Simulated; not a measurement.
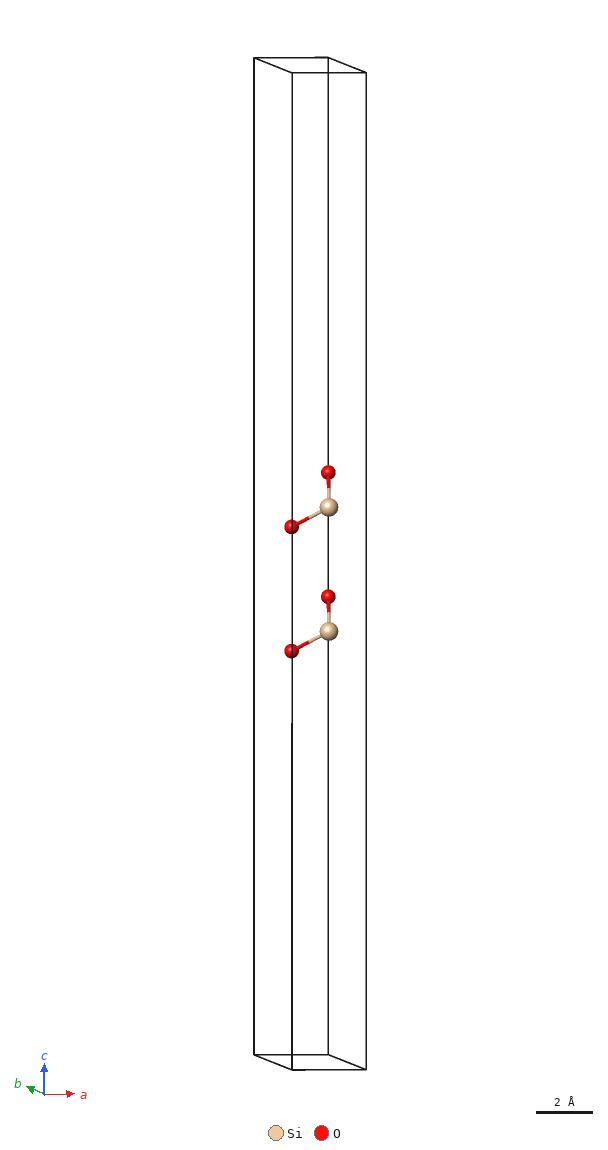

Shown here is a ball-and-stick view of the crystal, taken from the side at a slight tilt. The frame is the simulation cell; atoms at its boundary are shown with their periodic copies.

```xyz
6
Lattice="2.6875 0.0000 0.0000 -1.3438 2.3275 0.0000 0.0000 0.0000 37.2234" Properties=species:S:1:pos:R:3 pbc="T T T"
Si    1.3438    0.2902   16.2954
Si    1.3438    0.2954   20.9281
O     1.3438    1.8420   17.2113
O     0.0000    1.0661   15.3778
O     1.3438    1.8472   21.8457
O     0.0000    1.0712   20.0121
```

Computational set-up: DFT PBE+D3(BJ), scalar-relativistic, plane waves, PAW, a basis cut at 420 eV, k-point mesh 12×12×1, Gaussian smearing of 0.02 eV, no spin polarisation.

### Give the Bader charge of each element.

Si +3.24 e; O -1.62 e.

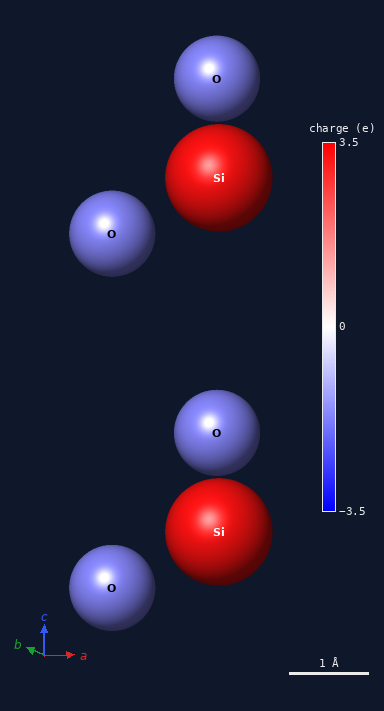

The atoms coloured by those charges.

It goes back to a structure type filled with these elements by a generator (whether the compound takes this form wasn't checked). Earlier steps of the study may have refined or changed the cell and positions. The program was used for an electronic-structure calculation on it.

A run of the PBE+D3(BJ) single point behind this (6 atoms in its input) needed 1.8 min (wall time) on one thread of Intel Xeon 6975P-C (Granite Rapids), with a peak memory of 0.74 GiB. Command: `dft run input.yaml --threads 1 --pin off --max-ram 2560MiB --backend cpu --events-out ev --progress --plain --runs-dir out`. The host was shared, and the program was a development build.
